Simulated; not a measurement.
## Geometry relaxation, with input and output: MgO

MgO (slab, 4 atoms in the cell), computed with DFT, PBE, all-electron LAPW, scalar-relativistic, no spin polarisation.

It belongs to a series of runs on one base structure; here: atoms relaxed, LAPW. Figures and captions count atoms from 1; the log counts them from 0 in places.

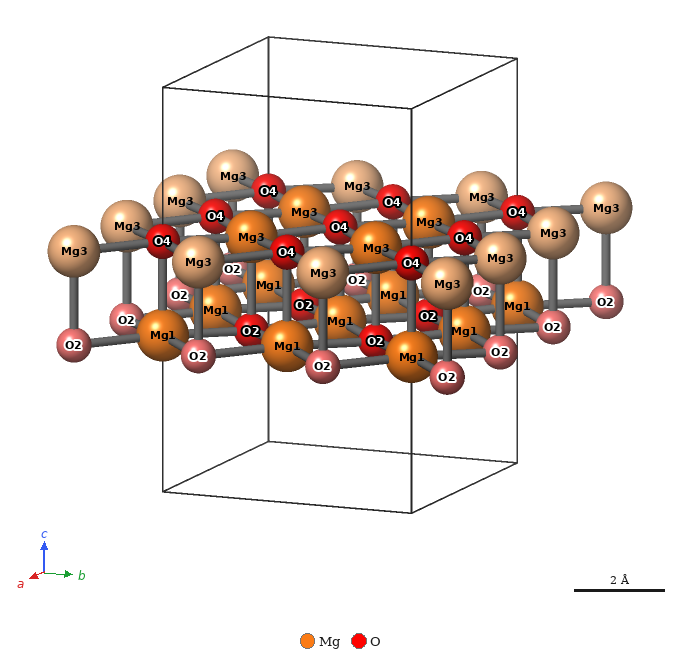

Figure 1. The starting structure (ball-and-stick view of the 2 × 2 repeat of the cell, with the vacuum cut short, seen slightly off an axis; neighbours outside the cell are drawn fainter; atoms are numbered from 1 in the order of the input). Near neighbours in the crystal (not all of them lie inside the picture): Mg has 5 O at 2.13 Å; O has 5 Mg at 2.13 Å.

Input file:
```yaml
crystal:
  lattice:
    - [3.0079491106, 0.0, 0.0]
    - [0.0, 3.0079491106, 0.0]
    - [0.0, 0.0, 18.1269]
  atoms:
    - { symbol: Mg, position: [0.0, 0.0, 0.442961649] }
    - { symbol: O, position: [0.5, 0.5, 0.4396605882] }
    - { symbol: Mg, position: [0.5, 0.5, 0.5570383404] }
    - { symbol: O, position: [0.0, 0.0, 0.5603394224] }
kpoints:
  mp_grid: { grid: [10, 10, 1] }
scf:
  occupations: { method: fermi_dirac, width: 0.02 }
hamiltonian:
  xc: pbe
  pseudopotentials: { kind: all_electron, lapw: { basis_error: 0.001 } }
output:
  forces: true
  stress: true
  eigenvalues: true
relax:
  f_tol: 0.01
  max_steps: 12
efield:
  axis: 3
  amplitude: 0
  dipole_correction: true
```

Run on 1 thread of Intel Xeon @ 2.50GHz (Skylake/Cascade Lake), 32 GiB of memory available, shared host.

Launch command:
```bash
dft run input.yaml --threads 1 --pin off --max-ram 3584MiB --backend cpu --events-out ev --progress --plain --runs-dir out
```

The program's output:
```
The last accepted step is kept in [file] (removed where the run ends without a failure and the disk answers)
LAPW: plane waves up to 9.278 Å⁻¹, error target 1.0e-3 eV per atom; small_component_spin mean_spin; O in spheres of 1.012 Å, 8 of its electrons in bands, Dirac shells []; Mg in spheres of 1.052 Å, 10 of its electrons in bands, Dirac shells [] (how accurate: hamiltonian.pseudopotentials.lapw.basis_error, Limitations)
Engine: dft, x86_64-unknown-linux-gnu
Pseudopotentials: kind: all_electron
Pseudopotential: Mg, LAPW, valence charge 10, lapw/all_electron/scalar/gaussian/Mg, Koelling and Harmon's equation, gaussian nucleus
Pseudopotential: O, LAPW, valence charge 8, lapw/all_electron/scalar/gaussian/O, Koelling and Harmon's equation, gaussian nucleus
Functional definition: PBE
  parameter kappa = 0.804
  parameter beta = 0.06672455060314922
  exchange = pbe_x(kappa = kappa, mu = beta*pi^2/3)
  correlation = pbe_c(beta = beta)
Crystal: 4 atoms, lattice volume = 164.008 Å³
Basis set: ecut = 327.9540632289162 eV, 2201 PW (Γ), exchange–correlation at level 2
Bands: 22, of which v1, the nominal top of the filled ones, is band 18 counted from 1 (17 counted from 0)
Symmetry: 8 space group operations
k-points: 21 of 100
Non-local potential: Mg, projectors of the file, none
Non-local potential: O, projectors of the file, none
Initial density: superposition of atomic densities (neutral atoms: chi_scale 0, normalization atom)
Initial wavefunctions: plane waves of lowest kinetic energy (no species holds an atomic orbital)
Functional: x = pbe(κ = 0.804, μ = 0.2195149727645171), c = pbe(β = 0.06672455060314922)
iter 1 solved again at ethr=2.23e-2 eV; its pass at ethr=1.00e-1 eV (dr2=8.03e0 eV) is discarded
SCF iter   1: F=—  HF=-15008.851743 eV  |F-HF|=—  |Δ(HF+E_count)|=         —  Δρ=5.68e-2  dr2=8.02e0  ethr=2.23e-2  p=-0.000 e·Å  D=-1.91e-12 V/Å  ΔV_dip=0.00 eV  dr2_dipole=1.35e-11  V_vac-E_F(+/−)=9.03/9.03 eV  ⟨swp⟩=2.3  Hψ=3154  notcnv=0
efield: sawtooth ramp at fractional position 0.9500 (placed from the atoms, in the widest stretch of the axis that holds none; the zero of the levels goes with the place), width 0.1000; the density the first Hamiltonian is built on has a dipole p = -0.000 e·Å; the dipole correction subtracts the counter field D = -3.02e-12 V/Å, which shifts the + side's vacuum level by +0.00 eV against the − side's; the planar-averaged density in the ramp window peaks in size at 1.8e-6 e/Å³
preconditioner: auto → Resta (q_TF=auto, 2.119 Å⁻¹)  ε∞=1.5  [insulator: Δε(μ)=6.721 eV  Ē_g=15.653 eV  σ=0.020 eV  W_gap=1.00  n_scr=24 (ndim 8)  ℏωp=11.6 eV  f_vac=0.654  D(μ)=0.00/eV (n_scr^D=0)  ε∞_Penn≈1.5  vacuum switching on, ρ_ref=1.8e-2 e/Å³]
iter 2 solved again at ethr=4.95e-4 eV; its pass at ethr=2.23e-2 eV (dr2=1.78e-1 eV) is discarded
SCF iter   2: F=—  HF=-15005.083799 eV  |F-HF|=—  |Δ(HF+E_count)|=    3.77e0  Δρ=1.40e-2  dr2=1.78e-1  ethr=4.95e-4  p=-0.000 e·Å  D=-1.91e-6 V/Å  ΔV_dip=0.00 eV  dr2_dipole=2.75e-11  V_vac-E_F(+/−)=4.12/4.12 eV  ⟨swp⟩=3.2  Hψ=2644  notcnv=0  defer=2
SCF iter   3: F=—  HF=-15004.382861 eV  |F-HF|=—  |Δ(HF+E_count)|=   7.01e-1  Δρ=1.10e-2  dr2=3.76e-1  ethr=4.95e-4  p=-0.000 e·Å  D=-2.07e-7 V/Å  ΔV_dip=0.00 eV  dr2_dipole=2.83e-12  V_vac-E_F(+/−)=4.84/4.84 eV  ⟨swp⟩=3.5  Hψ=1652  notcnv=0
SCF iter   4: F=—  HF=-15004.342061 eV  |F-HF|=—  |Δ(HF+E_count)|=         —  Δρ=2.53e-3  dr2=2.17e-2  ethr=4.95e-4  p=0.000 e·Å  D=2.37e-6 V/Å  ΔV_dip=-0.00 eV  dr2_dipole=4.48e-12  V_vac-E_F(+/−)=3.33/3.33 eV  ⟨swp⟩=3.9  Hψ=1661  notcnv=0  defer=3
the basis was enlarged: its passes take 828.3 KiB over the memory plan, 1 of 1 planned eigensolver slots
SCF iter   5: F=—  HF=-15004.332299 eV  |F-HF|=—  |Δ(HF+E_count)|=   9.76e-3  Δρ=4.32e-4  dr2=1.51e-3  ethr=6.03e-5  p=-0.000 e·Å  D=-8.19e-8 V/Å  ΔV_dip=0.00 eV  dr2_dipole=5.26e-12  V_vac-E_F(+/−)=3.68/3.68 eV  ⟨swp⟩=4.0  Hψ=1646  notcnv=0  defer=1
SCF iter   6: F=—  HF=-15004.331774 eV  |F-HF|=—  |Δ(HF+E_count)|=   5.25e-4  Δρ=1.42e-4  dr2=3.36e-5  ethr=4.20e-6  p=-0.000 e·Å  D=-1.13e-6 V/Å  ΔV_dip=0.00 eV  dr2_dipole=2.13e-11  V_vac-E_F(+/−)=3.61/3.61 eV  ⟨swp⟩=3.0  Hψ=1545  notcnv=0
SCF iter   7: F=—  HF=-15004.331755 eV  |F-HF|=—  |Δ(HF+E_count)|=   1.93e-5  Δρ=4.01e-5  dr2=1.19e-5  ethr=9.32e-8  p=0.000 e·Å  D=3.12e-6 V/Å  ΔV_dip=-0.00 eV  dr2_dipole=1.82e-10  V_vac-E_F(+/−)=3.61/3.61 eV  ⟨swp⟩=3.0  Hψ=1450  notcnv=0
iter 8 did not close the SCF: its close was put off until two iterations running show no level that it waits for move by more than its bar (scf_convergence_deferred on its scf_iter line)
SCF iter   8: F=-15004.331751 eV  HF=-15004.331752 eV  |F-HF|=3.01e-7  |Δ(HF+E_count)|=   2.97e-6  Δρ=7.82e-6  dr2=3.17e-7  ethr=3.29e-8  p=-0.000 e·Å  D=-6.04e-6 V/Å  ΔV_dip=0.00 eV  dr2_dipole=5.17e-10  V_vac-E_F(+/−)=3.61/3.61 eV  ⟨swp⟩=3.0  Hψ=1454  notcnv=0
SCF iter   9: F=-15004.331752 eV  HF=-15004.331752 eV  |F-HF|=5.14e-8  |Δ(HF+E_count)|=   7.80e-8  Δρ=3.08e-6  dr2=2.72e-8  ethr=8.80e-10  p=0.000 e·Å  D=4.41e-6 V/Å  ΔV_dip=-0.00 eV  dr2_dipole=3.15e-10  V_vac-E_F(+/−)=3.60/3.60 eV  ⟨swp⟩=3.0  Hψ=1450  notcnv=0
SCF 1 converged in 9 iterations: F = -15004.331752 eV  dr2 = 2.72e-8
relax step   1: F+E_penalty+E_count = -15004.33175165 eV  Δ(F+E_penalty+E_count) = +0.000e0 eV  max|allowed force component| = 5.537e-3 eV/Å  Δτ_max = 0.0000 Å  (9 SCF iters, dr2 threshold 2.50e-6 eV, accepted)
Initial density: handed on by an earlier stage of this run
Initial wavefunctions: those handed on with the density
iter 1 solved again at ethr=7.73e-11 eV; its pass at ethr=1.00e-1 eV (dr2=2.78e-8 eV) is discarded
SCF iter   1: F=—  HF=-15004.331754 eV  |F-HF|=—  |Δ(HF+E_count)|=         —  Δρ=3.09e-6  dr2=2.78e-8  ethr=7.73e-11  p=0.000 e·Å  D=4.41e-6 V/Å  ΔV_dip=-0.00 eV  dr2_dipole=3.11e-10  V_vac-E_F(+/−)=3.60/3.60 eV  ⟨swp⟩=3.0  Hψ=2003  notcnv=0
efield: sawtooth ramp at fractional position 0.9500 (handed on by an earlier solve), width 0.1000; the density the first Hamiltonian is built on has a dipole p = 0.000 e·Å; the dipole correction subtracts the counter field D = 4.41e-6 V/Å, which shifts the + side's vacuum level by -0.00 eV against the − side's; the planar-averaged density in the ramp window peaks in size at 5.9e-8 e/Å³
preconditioner: auto → Resta (q_TF=auto, 2.119 Å⁻¹)  ε∞=1.9  [insulator: Δε(μ)=3.299 eV  Ē_g=12.053 eV  σ=0.020 eV  W_gap=1.00  n_scr=24 (ndim 8)  ℏωp=11.6 eV  f_vac=0.699  D(μ)=0.00/eV (n_scr^D=0)  ε∞_Penn≈1.9  vacuum switching on, ρ_ref=1.1e-2 e/Å³]
SCF iter   2: F=-15004.331752 eV  HF=-15004.331752 eV  |F-HF|=2.20e-8  |Δ(HF+E_count)|=   2.06e-6  Δρ=1.97e-6  dr2=8.34e-9  ethr=7.73e-11  p=-0.000 e·Å  D=-1.85e-6 V/Å  ΔV_dip=0.00 eV  dr2_dipole=6.39e-11  V_vac-E_F(+/−)=3.60/3.60 eV  ⟨swp⟩=3.0  Hψ=1488  notcnv=0
SCF 2 converged in 2 iterations: F = -15004.331752 eV  dr2 = 8.34e-9
relax step   2: F+E_penalty+E_count = -15004.33175167 eV  Δ(F+E_penalty+E_count) = -2.559e-8 eV  max|allowed force component| = 5.469e-3 eV/Å  Δτ_max = 0.0000 Å  (2 SCF iters, accepted)
```

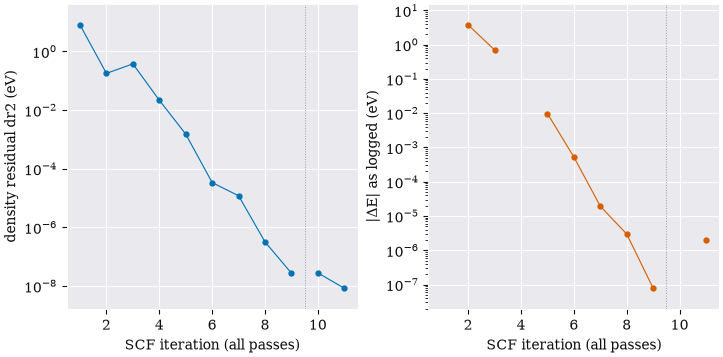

Figure 2. Convergence of the self-consistent field: density residual dr2 and size of the energy change against the SCF iteration. The dotted lines part the SCF passes of the relaxation: geometry steps, rejected trials and re-solves on a re-selected basis. The passes take 9 and 2 iterations.

```
SCF converged after 2 iterations
Free energy (F): -15004.331752 eV
Harris-Foulkes:  -15004.331752 eV  (|F-HF|=2.20e-8)
Internal energy: -15004.331752 eV  (E = F + TS)
E sigma→0 (E₀):  -15004.331752 eV
Fermi energy:    -0.606153 eV
Dipole field:    D = -0.000002 V/Å  (p = -0.000002 e·Å, saw-weighted, corrected)
Work function:   Φ+ = 3.6047 eV   Φ− = 3.6047 eV
Levels:          The Fermi level and band energies are counted from a zero that moves with the ramp; work functions are not
--- Per-component energies (eV) ---
  E_band       = -2938.008985
  E_kinetic    = 15004.758991
  E_xc         = -1364.482436
  E_efield     = 0.000000  (sawtooth field / dipole correction)
  E_electrostatic = -28644.608306  (all electrons and nuclei)
  E_smearing   = -0.000000  (= −TS)
  E_closure    = 0.000000  (closes the sum)
  E_atoms      = -14981.585866  (free atoms, spherical and without spin; not in F)
  Σ components = -15004.331752   (vs F -15004.331752, Δ=0.00e0)
  Basis errors (estimates in eV, not in F): energy 4.6e-4 per atom: plane waves 4.2e-4 (2.5e-4 summed), levels above the bands 1.7e-107, relativity 3.6e-8, radial functions 4.1e-5, core shells 4.8e-11; eigenvalues (radial functions only) 1.2e-5; not estimated: angular momenta, meshes, grids; target (lapw.basis_error) 1.0e-3; muffin-tin radii O 1.012 Å, Mg 1.052 Å
--- Forces (eV/Å), atoms counted from 1 ---
  atom   1  Mg     0.00000000     0.00000000     0.00450688
  atom   2  O      0.00000000     0.00000000     0.00545294
  atom   3  Mg    -0.00000000     0.00000000    -0.00445104
  atom   4  O     -0.00000000    -0.00000000    -0.00545556
  max |Σ_I F_I| component: 5.32e-5 eV/Å
--- Stress (GPa, compression-positive) ---
       -3.572725       0.000000      -0.000000
        0.000000      -3.572725       0.000000
       -0.000000       0.000000      -0.019602
  P = ⅓ Tr σ = -2.3884 GPa (-23.884 kbar)
--- Band table (eV; the first three rows and the last of 21) ---
  k-point 0: bands = ["-505.3667", "-505.3660", "-75.0027", "-74.9969", "-41.8394", "-41.8045", "-41.7193", "-41.7193", "-41.7045", "-41.7045", "-18.5490", "-17.8133", "-4.8376", "-3.1587", "-2.8966", "-2.8966", "-2.2726", "-2.2726", "1.0258", "2.0581", "3.0198", "3.9477"]
  k-point 1: bands = ["-505.3667", "-505.3660", "-75.0023", "-74.9968", "-41.8384", "-41.8054", "-41.7223", "-41.7185", "-41.7084", "-41.7044", "-18.4904", "-17.7840", "-4.7859", "-3.5687", "-2.8753", "-2.7531", "-2.6570", "-2.2803", "1.3459", "2.1757", "3.2081", "4.1018"]
  k-point 2: bands = ["-505.3667", "-505.3660", "-75.0013", "-74.9966", "-41.8358", "-41.8081", "-41.7300", "-41.7185", "-41.7163", "-41.7043", "-18.3276", "-17.7110", "-4.7154", "-4.3204", "-3.3673", "-2.8146", "-2.6351", "-2.3051", "2.0567", "2.5149", "3.7502", "4.5410"]
  k-point 20: bands = ["-505.3667", "-505.3660", "-74.9950", "-74.9949", "-41.8155", "-41.8155", "-41.7544", "-41.7544", "-41.7320", "-41.7320", "-17.4079", "-17.4077", "-5.3081", "-5.3081", "-4.0152", "-4.0152", "-2.8340", "-2.8338", "6.1637", "6.1637", "7.6569", "7.6569"]
--- Relaxed structure (2 steps of the walk, 2 accepted, 0 SCFs on fresh bases) ---
  F+E_penalty+E_count = -15004.33175167 eV   max|allowed force component| = 5.469e-3 eV/Å
  atoms:
    - { symbol: Mg, position: [0.0, 0.0, 0.4429616490000001] }
    - { symbol: O, position: [0.5, 0.5, 0.43966058820000004] }
    - { symbol: Mg, position: [0.5, 0.5, 0.5570383404000001] }
    - { symbol: O, position: [0.0, 0.0, 0.5603394224] }
```

Trajectory as extended XYZ (Å, eV, eV/Å), 2 frames, from step=1 to step=2:
```
4
Lattice="3.0079 0.0000 0.0000 0.0000 3.0079 0.0000 0.0000 0.0000 18.1269" Properties=species:S:1:pos:R:3:forces:R:3 step=1 energy=-15004.33175
Mg    0.0000    0.0000    8.0295    0.0000   0.0000   0.0044
O     1.5040    1.5040    7.9697    0.0000   0.0000   0.0055
Mg    1.5040    1.5040   10.0974    0.0000   0.0000  -0.0045
O     0.0000    0.0000   10.1572    0.0000   0.0000  -0.0055
4
Lattice="3.0079 0.0000 0.0000 0.0000 3.0079 0.0000 0.0000 0.0000 18.1269" Properties=species:S:1:pos:R:3:forces:R:3 step=2 energy=-15004.33175
Mg    0.0000    0.0000    8.0295    0.0000   0.0000   0.0045
O     1.5040    1.5040    7.9697    0.0000   0.0000   0.0055
Mg    1.5040    1.5040   10.0974    0.0000   0.0000  -0.0045
O     0.0000    0.0000   10.1572    0.0000   0.0000  -0.0055
```

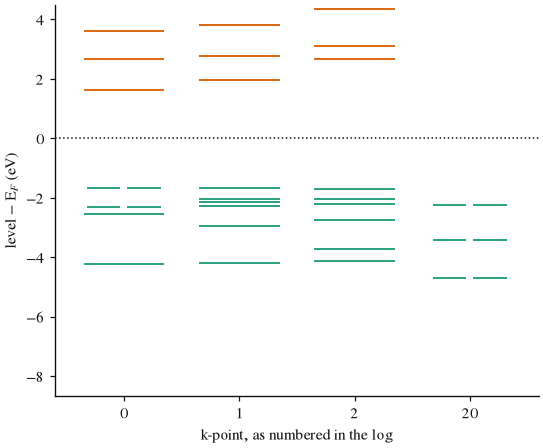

Figure 3. Kohn–Sham levels near the Fermi level (dotted) at the few k-points that the log prints; levels within 0.02 eV of each other stand side by side. Among these points the highest filled and lowest empty levels are 3.30 eV apart, which is the gap on the mesh.

Key numbers:

| quantity | value |
| --- | --- |
| outcome | converged |
| electrons in bands | 36 |
| free energy | −15004.3318 eV |
| Fermi energy | −0.606 eV |
| gap on the k-point mesh | 3.30 eV |
| final volume | 164.01 Å³ |
| largest force (length of the vector) at the end | 0.005 eV/Å |
| wall time | 69 s |
| peak memory | 0.96 GiB |
